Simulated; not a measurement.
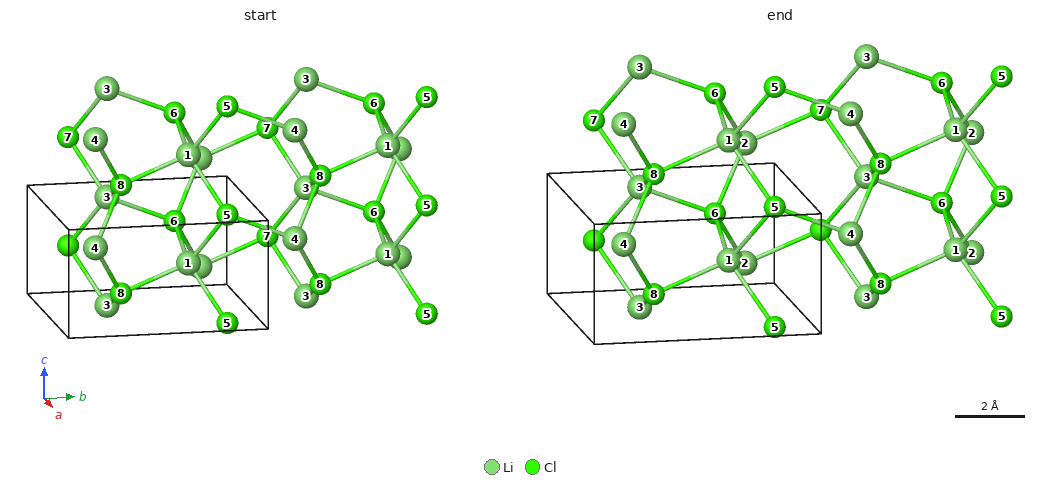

The structure of crystalline LiCl (a generated structure, set up in P4_12_12) (coarse preliminary run) before (left) and after (right) a relaxation, at one scale.

The picture is a ball-and-stick view of the cell of the calculation, repeated 1 × 2 × 2 with one cell outlined, seen slightly off an axis.

These are results of an electronic-structure code, DFT PBE, scalar-relativistic, plane waves, PAW, not measurements.

Input
```yaml
crystal:
  lattice:
    - [5.95768495, 0.0, 0.0]
    - [0.0, 5.95768495, 0.0]
    - [0.0, 0.0, 3.25237623]
  atoms:
    - { symbol: Li, position: [0.66924326, 0.66924326, 0.5] }
    - { symbol: Li, position: [0.16924326, 0.83075674, 0.25] }
    - { symbol: Li, position: [0.33075674, 0.33075674, 0.0] }
    - { symbol: Li, position: [0.83075674, 0.16924326, 0.75] }
    - { symbol: Cl, position: [0.83075674, 0.83075674, 0.0] }
    - { symbol: Cl, position: [0.33075674, 0.66924326, 0.75] }
    - { symbol: Cl, position: [0.16924326, 0.16924326, 0.5] }
    - { symbol: Cl, position: [0.66924326, 0.33075674, 0.25] }
basis:
  ecutwfc: 420
kpoints:
  mp_grid: { grid: [4, 4, 6] }
hamiltonian:
  xc: pbe
scf:
  occupations: { method: gaussian, width: 0.1 }
  lower_state_search: "off"
output:
  forces: true
  stress: true
  eigenvalues: true
relax:
  adjacent_minimum: "off"
  f_tol: 0.04
  max_steps: 70
  cell: { stress_tol: 0.4 }
```

Command:
```bash
dft run input.yaml --threads 1 --pin off --max-ram 2560MiB --backend cpu --events-out ev --progress --plain --runs-dir out
```

Question: Describe what moved and what it gained.

Answer: The largest moves relative to the cell, 0.061 Å, are those of Li1, Li2, Li3 and Li4. Li3 goes along [1 1 0]. Largest moves by element: Li 0.061 Å, Cl 0.007 Å. The volume changes by +43.4 %, with a = b 5.958 → 6.779 Å (+13.8 %), c 3.252 → 3.603 Å (+10.8 %). Some distances before and after: Li1–Cl5 2.120 → 2.411 Å, Li1–Cl6 2.174 → 2.430 Å. Among the angles between lasting bonds that change: Cl6–Li2–Cl6 100.2° → 96.7°, Li2–Cl6–Li2 100.2° → 96.7°, Li1–Cl6–Li3 98.0° → 95.8°. The space group stays P4_12_12 (No. 92). The energy falls by 285 meV per atom in 4 accepted moves (5 points after the start). The largest force component goes from 0.2 to 0.0046 eV/Å. Pressure: 19.68 GPa at the start and 0.10 GPa at the end. The SCF was repeated once at an unchanged geometry on a basis and grid sized afresh for the cell, which shifted the energy by 1.6 meV per atom at most. The run took 46 s on 1 thread of Arm Neoverse V2 (shared host), peak memory 0.37 GiB.
